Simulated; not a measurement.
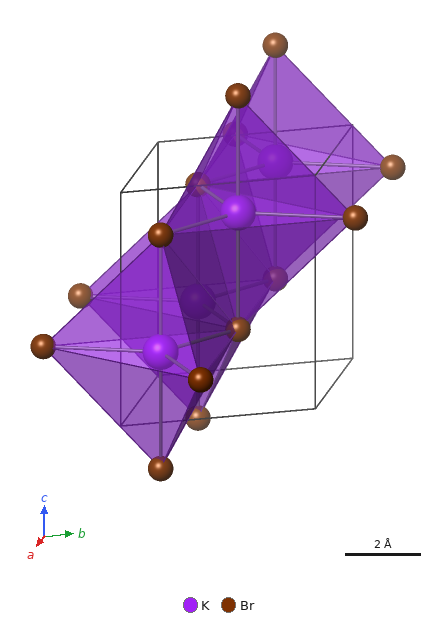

Figure 1. The starting structure (polyhedral view of the cell of the calculation, repeated 2 × 1 × 1, seen slightly off an axis; polyhedra are completed across the faces of the cell).

## KBr: geometry relaxation (part 1 of 2)

System: KBr (P6₃/mmc, 4 atoms in the cell).
Method: DFT, r2SCAN+rVV10, plane waves, PAW, no spin polarisation.

The structure was built on a prototype by a generator. The geometry comes from this level: PBEsol.

**The program's output**
```
Warning: the atoms were moved onto the symmetric positions of the space group found under crystal.symmetry.tolerance 1.0e-5 (fractional; no operation is sought that the atoms, as they stand in a round, miss by more than twice it, and no atom is moved by as much as it), and the run uses the moved positions. Before a round's move an operation carried an atom to 5.37e-6 Å from where it should land, the largest such distance. Atom 0 (counting from 0) moved farthest, by 2.69e-6 Å; the longest move in fractions of the cell, of whichever atom, is 0.04 of the tolerance, in 1 round. To run the atoms as typed, lower crystal.symmetry.tolerance until the operations that they miss are no longer found, or set crystal.symmetry.detect: false (a key that needs symmetry detection or time reversal refuses this as the deck is read). The positions used, in the order of the run's atom list: position: [0.3333333333333333, 0.6666666666666666, -0.06250000000000003]; position: [0.6666666666666666, 0.3333333333333333, 0.4375]; position: [0.3333333333333333, 0.6666666666666666, 0.4375]; position: [0.6666666666666666, 0.3333333333333333, 0.9375]; The lattice was moved too: crystal.lattice keeps the space group found at crystal.symmetry.tolerance 1.0e-5 only nearly: the operation that it misses by the most changes a squared length by the fraction 2.10e-11. The run uses the lattice that is a stretch of the typed one, with no rotation, onto the one that keeps every operation to a double's rounding (on a very oblique basis the stretch itself rounds by more); the deck's lattice vector that moved farthest moved by 3.37e-11 Å. To run the lattice as typed, set crystal.symmetry.detect: false, as for the atoms. crystal.lattice made exact, in Å and degrees: [[5.5697713067662535, 0.0, 0.0], [-2.7848856533831268, 4.823563444929226, 0.0], [0.0, 0.0, 6.4944365688]]. Pasted over the deck's crystal.lattice, beside positions in fractional coordinates, it runs the same cell (given as lengths and angles, that cell in the form's own orientation, a rigid turn of the misfit's size from the one run here, for which a checkpoint.post_process_only pass over this run's state can be refused: where this run relaxes nothing, give such a pass this deck's own crystal.lattice, as typed; behind a relaxation, as crystal.lattice, the state's own cell, identity.cell in its checkpoint.json), and a matrix so pasted ends this notice, except on a very skew basis of the lattice, where the rounding of the pasted numbers themselves can read as a misfit: the cell is then moved again, and that move is told again. The lattice as run is in this notice's lattice.as_run_ang field (Run.prep()["deck_notices"] in Python, the deck_notice line of an events file, deck_notices of dft run --dry-run=json, or deck_notices in record.json in the deck's checkpoint.write directory).
Engine: dft, x86_64-unknown-linux-gnu
Pseudopotentials: kind: paw
Pseudopotential: K, paw, valence charge 9, recommended cutoff 500 eV (meta_gga), K.paw
Pseudopotential: Br, paw, valence charge 7, recommended cutoff 500 eV (meta_gga), Br.paw
Functional definition: r2SCAN+rVV10
  parameter k0 = 0.174
  parameter k1 = 0.065
  parameter a1 = 4.9479
  exchange = r2scan_x(k0 = k0, k1 = k1, a1 = a1)
  correlation = r2scan_c + rvv10(11.95, 0.0093)
Crystal: 4 atoms, lattice volume = 174.480 Å³
Basis set: ecut = 500 eV, 4457 PW (Γ), exchange–correlation on 192×192×216 points (64 copies of the dense FFT grid, shifted against one another)
Bands: 20, of which v1, the nominal top of the filled ones, is band 16 counted from 1 (15 counted from 0)
Symmetry: 24 space group operations
Space group: P63/mmc (ITA 194), of the structure as read, at distance tolerance 5.6e-5 Å
k-points: 21 of 144
Non-local potential: K, projectors of the file, l = 0: 3, l = 1: 2, l = 2: 2
Non-local potential: Br, projectors of the file, l = 0: 2, l = 1: 2, l = 2: 2
PAW form: soft (Blöchl's): semilocal exchange-correlation on the pseudo side does not see the compensation charge
rVV10 density: all electrons in the spheres
PAW frozen core: K, regenerated for the run's functional (the file was generated under x = pbe(κ = 0.804, μ = 0.2195149727645171), c = pbe(β = 0.06672455060314922))
PAW frozen core: Br, regenerated for the run's functional (the file was generated under x = pbe(κ = 0.804, μ = 0.2195149727645171), c = pbe(β = 0.06672455060314922))
PAW one-centre angular grid: K, 302 points (default); XC on 160 Gauss nodes
PAW one-centre angular grid: Br, 302 points (default); XC on 160 Gauss nodes
Initial density: superposition of atomic densities (neutral atoms: chi_scale 0, normalization atom), corrected by the library's trained network
Initial wavefunctions: pseudopotential atomic-orbital guess
Functional: x = r2scan, c = r2scan + rvv10(b = 11.95, C = 0.0093); τ floored in thin density (d = 2e-4 eV/Å³)
SCF iter   1: F=—  HF=-8673.931889 eV  |F-HF|=—  |Δ(HF+E_count)|=         —  Δρ=2.21e-3  dr2=5.40e-3  dr2_τ=4.63e-3  ethr=1.77e-3  ⟨swp⟩=7.5  Hψ=2395  notcnv=0
preconditioner: auto → Resta (q_TF=auto, 2.056 Å⁻¹)  ε∞=2.1  [insulator: Δε(μ)=4.758 eV  Ē_g=14.326 eV  σ=0.030 eV  W_gap=1.00  n_scr=22 (ndim 8)  ℏωp=14.9 eV  f_vac=0.234  D(μ)=0.00/eV (n_scr^D=0)  ε∞_Penn≈2.1]
SCF iter   2: F=—  HF=-8673.965927 eV  |F-HF|=—  |Δ(HF+E_count)|=   3.40e-2  Δρ=1.05e-3  dr2=1.05e-3  dr2_τ=7.04e-5  ethr=1.69e-5  ⟨swp⟩=3.1  Hψ=1095  notcnv=0
SCF iter   3: F=—  HF=-8673.966021 eV  |F-HF|=—  |Δ(HF+E_count)|=   9.37e-5  Δρ=1.55e-4  dr2=4.66e-5  dr2_τ=7.47e-6  ethr=3.30e-6  ⟨swp⟩=2.0  Hψ=759  notcnv=0
SCF iter   4: F=—  HF=-8673.966151 eV  |F-HF|=—  |Δ(HF+E_count)|=   1.30e-4  Δρ=4.69e-5  dr2=3.79e-6  dr2_τ=7.92e-7  ethr=1.46e-7  ⟨swp⟩=2.3  Hψ=710  notcnv=0
SCF iter   5: F=—  HF=-8673.966153 eV  |F-HF|=—  |Δ(HF+E_count)|=   2.06e-6  Δρ=1.33e-5  dr2=3.69e-7  dr2_τ=5.07e-8  ethr=1.18e-8  ⟨swp⟩=2.9  Hψ=800  notcnv=0
SCF iter   6: F=-8673.966153 eV  HF=-8673.966153 eV  |F-HF|=2.51e-9  |Δ(HF+E_count)|=   3.82e-7  Δρ=2.22e-6  dr2=1.01e-8  dr2_τ=2.84e-9  ethr=3.13e-10  ⟨swp⟩=9.0  Hψ=3053  notcnv=0
SCF 1 converged in 6 iterations: F = -8673.966153 eV  dr2 = 1.01e-8
  greatest PAW one-centre occupation: 0.989 electrons in one spin orbital (limit 2), on the K atom at site 1 (counted from 0), in its partial waves of l = 0
relax step   1: F+E_penalty+E_count = -8673.96615341 eV  Δ(F+E_penalty+E_count) = +0.000e0 eV  max|allowed force component| = 3.816e-17 eV/Å  Δτ_max = 0.0000 Å  P = +0.007 GPa  Ω = 174.480 Å³  (6 SCF iters, dr2 threshold 1.00e-7 eV, accepted)
Crystal: 4 atoms, lattice volume = 174.511 Å³
rVV10 density: all electrons in the spheres
Initial density: handed on by an earlier stage of this run
Initial wavefunctions: those handed on with the density
iter 1 solved again at ethr=3.87e-9 eV; its pass at ethr=3.10e-3 eV (dr2=1.24e-6 eV) is discarded
SCF iter   1: F=—  HF=-8673.966170 eV  |F-HF|=—  |Δ(HF+E_count)|=         —  Δρ=1.43e-5  dr2=5.40e-7  dr2_τ=7.72e-6  ethr=3.87e-9  ⟨swp⟩=3.0  Hψ=2857  notcnv=0
preconditioner: auto → Resta (q_TF=auto, 2.056 Å⁻¹)  ε∞=2.1  [insulator: Δε(μ)=4.636 eV  Ē_g=14.242 eV  σ=0.030 eV  W_gap=1.00  n_scr=22 (ndim 8)  ℏωp=14.9 eV  f_vac=0.236  D(μ)=0.00/eV (n_scr^D=0)  ε∞_Penn≈2.1]
SCF iter   2: F=—  HF=-8673.966187 eV  |F-HF|=—  |Δ(HF+E_count)|=   1.70e-5  Δρ=9.52e-6  dr2=2.45e-7  dr2_τ=2.75e-9  ethr=1.69e-9  ⟨swp⟩=2.0  Hψ=756  notcnv=0
SCF iter   3: F=—  HF=-8673.966187 eV  |F-HF|=—  |Δ(HF+E_count)|=   1.62e-7  Δρ=5.93e-6  dr2=3.60e-8  dr2_τ=5.67e-9  ethr=7.65e-10  ⟨swp⟩=2.0  Hψ=756  notcnv=0
SCF iter   4: F=-8673.966187 eV  HF=-8673.966187 eV  |F-HF|=6.69e-9  |Δ(HF+E_count)|=   8.06e-8  Δρ=2.51e-6  dr2=5.30e-9  dr2_τ=6.33e-10  ethr=2.29e-11  ⟨swp⟩=6.0  Hψ=2687  notcnv=0
SCF 2 converged in 4 iterations: F = -8673.966187 eV  dr2 = 5.30e-9
relax step   2: F+E_penalty+E_count = -8673.96618742 eV  Δ(F+E_penalty+E_count) = -3.401e-5 eV  max|allowed force component| = 5.551e-17 eV/Å  Δτ_max = 0.0000 Å  P = +0.003 GPa  Ω = 174.511 Å³  energy of the carried Pulay correction = -3.109e-6 eV  (4 SCF iters, dr2 threshold 7.34e-9 eV, accepted)
rVV10 density: all electrons in the spheres
Initial wavefunctions: pseudopotential atomic-orbital guess (no wavefunctions were taken with the density)
iter 1 solved again at ethr=2.66e-7 eV; its pass at ethr=3.10e-3 eV (dr2=8.52e-5 eV) is discarded
SCF iter   1: F=—  HF=-8673.966096 eV  |F-HF|=—  |Δ(HF+E_count)|=         —  Δρ=2.77e-6  dr2=6.00e-9  dr2_τ=1.08e-9  ethr=2.66e-7  ⟨swp⟩=3.3  Hψ=3579  notcnv=0
eigensolver tolerance schedule: the retry pair's looser diagonalisation over-reported the residual by 14189.57 of it (diagonalisation noise at an unbounded share of the residual, at the tolerance the schedule requests for it); recorded, not acted on — ethr = c·dr2/N_el stays at c = 1.0e-1
SCF iter   2: F=—  HF=-8673.966189 eV  |F-HF|=—  |Δ(HF+E_count)|=   9.25e-5  Δρ=1.47e-6  dr2=1.64e-9  dr2_τ=2.48e-10  ethr=1.88e-11  ⟨swp⟩=4.0  Hψ=1190  notcnv=0
SCF iter   3: F=—  HF=-8673.966189 eV  |F-HF|=—  |Δ(HF+E_count)|=   1.23e-9  Δρ=2.91e-7  dr2=1.28e-10  dr2_τ=4.70e-11  ethr=5.13e-12  ⟨swp⟩=2.0  Hψ=756  notcnv=0
SCF iter   4: F=-8673.966189 eV  HF=-8673.966189 eV  |F-HF|=1.64e-11  |Δ(HF+E_count)|=  1.24e-10  Δρ=9.74e-8  dr2=2.16e-11  dr2_τ=2.99e-12  ethr=1.00e-12  ⟨swp⟩=7.3  Hψ=2420  notcnv=0
SCF 3 converged in 4 iterations: F = -8673.966189 eV  dr2 = 2.16e-11
relax step   3: F+E_penalty+E_count = -8673.96618870 eV  Δ(F+E_penalty+E_count) = -1.277e-6 eV  max|allowed force component| = 7.401e-17 eV/Å  Δτ_max = 0.0000 Å  P = +0.003 GPa  Ω = 174.511 Å³  stress off target by 3.13e-2 GPa  SCF on the basis re-selected at this cell (its energy is not comparable with the rows above)  (4 SCF iters)
```

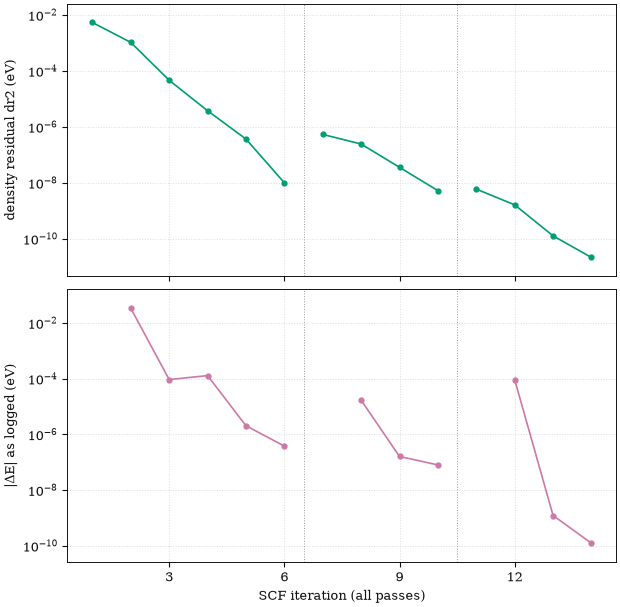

Figure 2. Convergence of the self-consistent field: density residual dr2 and size of the energy change against the SCF iteration. The dotted lines part the SCF passes of the relaxation: geometry steps, rejected trials and re-solves on a re-selected basis. The passes take 6, 4 and 4 iterations.

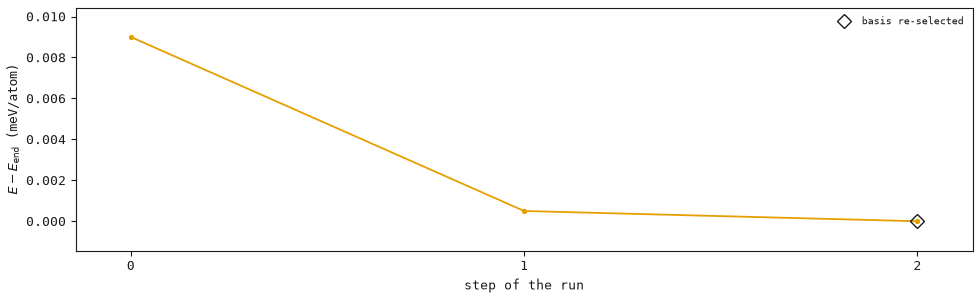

Figure 3. Progress of the relaxation, step by step (the first geometry is step 0 here and step 1 in the log). The energy falls by next to nothing (0.0 meV per atom) in 1 geometry step. All forces vanish by symmetry, so only the cell relaxes. The pressure goes from 0.01 to 0.00 GPa. No atom moves by more than 0.005 Å relative to the cell. The space group stays P6_3/mmc (No. 194). A last SCF at the same geometry on a re-selected plane-wave basis shifts the energy by next to nothing (0.0 meV per atom). (Atoms are counted from 1 in the order of the input.)

```
basis re-selected at this cell: Δ(F+E_penalty+E_count) = -1.277e-6 eV, ΔP = -0.000 GPa vs the last step (what re-selecting the basis moved, of the pressure what is left beyond the Pulay correction that the steps carried, after the strain that the cell walked since its last selection, with what the two solves' SCF thresholds leave and, on support functions, any second-order correction that the steps lacked; it is no measure of the basis error at this ecutwfc). This SCF's stress stands 3.13e-2 GPa from its target on what of the cell is left free (relax.cell.stress_tol is 5.00e-2 GPa) and its largest allowed force component is 7.40e-17 eV/Å (relax.f_tol is 1.00e-2 eV/Å): within both
SCF converged after 4 iterations
Free energy (F): -8673.966189 eV
Harris-Foulkes:  -8673.966189 eV  (|F-HF|=1.64e-11)
Internal energy: -8673.966189 eV  (E = F + TS)
E sigma→0 (E₀):  -8673.966189 eV
Fermi energy:    1.799115 eV
--- Per-component energies (eV) ---
  E_band       = -328.174210
  E_kinetic    = 777.583039
  E_local      = -1994.491594  (includes V_loc(G=0)·N_el)
  E_nonlocal   = 164.794016
  E_hartree    = 682.306652
  E_xc         = -766.778604
  E_vxc        = -603.780451  (∫ρ·V_xc dr)
  E_paw        = -6115.965620  (= ΣΔE_a)
  E_vpaw       = -71.399409  (= ΣTr[D̂ρ^β])
  E_aug_tail   = -0.000003  (compensation charges beyond the density's cutoff)
  E_vtau       = 34.506744  (kinetic-family band-sum trace: ∫τ·v_τ [+ j·A + Jᵃ·Aᵃ] dr)
  E_ewald      = -1420.705317
  E_core_change = -0.708758  (= ΣΔE_core)
  E_smearing   = -0.000000  (= −TS)
  E_closure    = 0.000000  (closes the sum)
  Σ components = -8673.966189   (vs F -8673.966189, Δ=0.00e0)
--- Forces (eV/Å), atoms counted from 1 ---
  atom   1  K     -0.00000000     0.00000000     0.00000000
  atom   2  K      0.00000000    -0.00000000    -0.00000000
  atom   3  Br    -0.00000000     0.00000000     0.00000000
  atom   4  Br     0.00000000    -0.00000000    -0.00000000
  max |Σ_I F_I| component: 1.39e-17 eV/Å
--- Stress (GPa, compression-positive) ---
       -0.011274       0.000000       0.000000
        0.000000      -0.011274       0.000000
        0.000000       0.000000       0.031296
  P = ⅓ Tr σ = 0.0029 GPa (0.029 kbar)
--- Band table (eV; the first three rows and the last of 21) ---
  k-point 0: bands = ["-29.4086", "-29.4012", "-13.2131", "-13.1193", "-12.1963", "-12.1737", "-12.1737", "-12.1397", "-12.1397", "-12.1096", "-1.2413", "-1.0436", "-1.0436", "-0.8443", "-0.8443", "-0.5321", "4.1036", "7.2560", "7.5136", "7.5136"]
  k-point 1: bands = ["-29.4075", "-29.4022", "-13.2583", "-13.2005", "-12.1686", "-12.1686", "-12.1446", "-12.1446", "-12.0932", "-12.0407", "-1.2839", "-1.0232", "-1.0232", "-0.8832", "-0.8832", "-0.8144", "4.4983", "6.4825", "7.8307", "7.8307"]
```

The r2SCAN+rVV10 relaxation behind this (4 atoms in its input) took 55 s of wall time on 2 threads of Intel Xeon at 2.5 GHz (Skylake/Cascade Lake), with a peak memory of 1.1 GiB. The host was shared with other jobs. The program was a development build.
